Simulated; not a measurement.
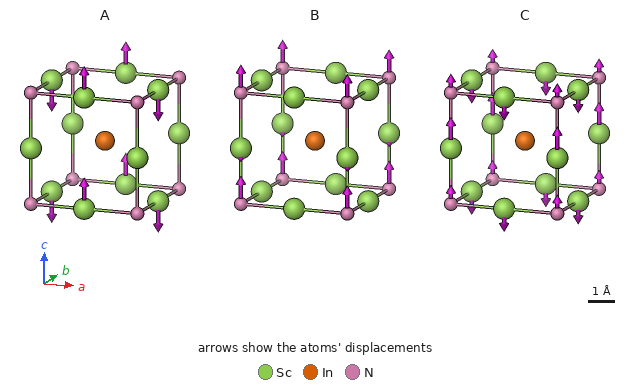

Modes of a crystal of Sc3InN (a generated structure), space group Pm-3m (No. 221), at the zone centre (one member of each degenerate set). The purple arrows give the relative displacements of the atoms. The picture is a ball-and-stick view of the cell of the calculation, seen slightly off an axis.

These are results of DFT PBE, scalar-relativistic, plane waves, PAW, not measurements.

The frequencies depend somewhat on the k-mesh and the smearing.

> Give the symmetry species and the selection rules of each.

A is T₂u, silent by symmetry (neither infrared- nor Raman-active) (219 cm⁻¹). B is T₁u, infrared-active by symmetry (450 cm⁻¹). C is T₁u, infrared-active by symmetry (278 cm⁻¹). The crystal has a centre of inversion, so no mode is both. In a metal the free carriers screen the infrared response.

The PBE phonon run behind this took 4.4 min on one thread of AMD EPYC 9R45 (Zen 5), with a peak memory of 1.3 GiB. The host was shared with other jobs. The program was a development build.
